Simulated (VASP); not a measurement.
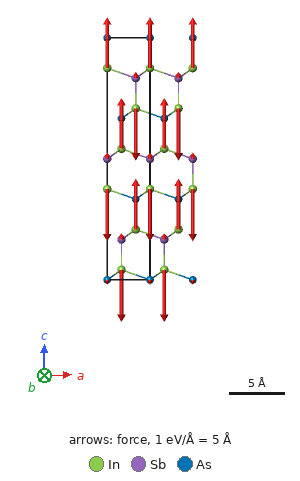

Starting geometry of a crystal of In2SbAs (a generated structure, set up in R3m) with the computed forces as red arrows. A ball-and-stick model of the conventional cell (3 times the calculation's cell), repeated 2 × 1 × 1 with one cell outlined, seen along the b axis. Lengths and directions refer to the drawn axes.

The run lets cell and atoms move.

Computed with Kohn-Sham DFT of a periodic cell, r2SCAN, VASP PAW PBE potentials, recommended (VASP).

Input
```
PREC     = Accurate       # precision mode
ENCUT    = 600            # plane-wave cutoff, eV
EDIFF    = 1E-6           # SCF threshold, eV
ISMEAR   = 0              # smearing method
SIGMA    = 0.02           # smearing width, eV
LREAL    = False          # projectors in reciprocal space
LASPH    = True           # aspherical terms in the spheres
NELM     = 60             # most SCF steps
ALGO     = Normal         # electronic algorithm
ISIF     = 3              # what is computed and relaxed
LWAVE    = False          # write WAVECAR
LCHARG   = False          # write CHGCAR
METAGGA  = R2SCAN         # meta-GGA
LMIXTAU  = True         
IBRION   = 2              # ionic algorithm
NSW      = 60             # ionic steps
EDIFFG   = -0.01          # ionic threshold
```

Launched with:
```bash
cat potpaw_PBE.64/In_d/POTCAR potpaw_PBE.64/Sb/POTCAR potpaw_PBE.64/As/POTCAR > POTCAR
mpirun -np 1 vasp_std > vasp.out
```

What follows when this structure is relaxed?

Answer. It isn't relaxed: the largest force vector, on an In atom, is 0.95 eV/Å. The atoms end up moving mostly along the starting forces (cosine between the two patterns 0.98). The energy falls by 25.4 meV per atom in 9 geometry steps. Largest force component: 0.55 eV/Å at the start, 0.0027 eV/Å at the end. Pressure: −0.37 GPa at the start and 0.00 GPa at the end. The largest move relative to the cell is that of an In atom, 0.11 Å along +c. Largest moves by element: In 0.11 Å, Sb 0.01 Å, As 0.01 Å. Cell: a = b 4.504 → 4.482 Å (−0.5 %), c 22.067 → 21.967 Å (−0.5 %). Volume −1.4 %. Near-neighbour distances that change, for instance: As–In 2.758 → 2.647 Å, In–Sb 2.758 → 2.836 Å, As–In 2.758 → 2.710 Å, In–Sb 2.758 → 2.787 Å. Bond angles that change, for instance: In–Sb–In 109.5° → 107.1°, Sb–In–Sb 109.5° → 107.1°, Sb–In–As 109.5° → 111.8°. The space group stays R3m (No. 160).

The r2SCAN cell relaxation behind this (4 atoms in its input) took 1.9 h of wall time on one MPI rank of Intel Xeon Platinum 8375C (Ice Lake). The host was shared with other jobs.
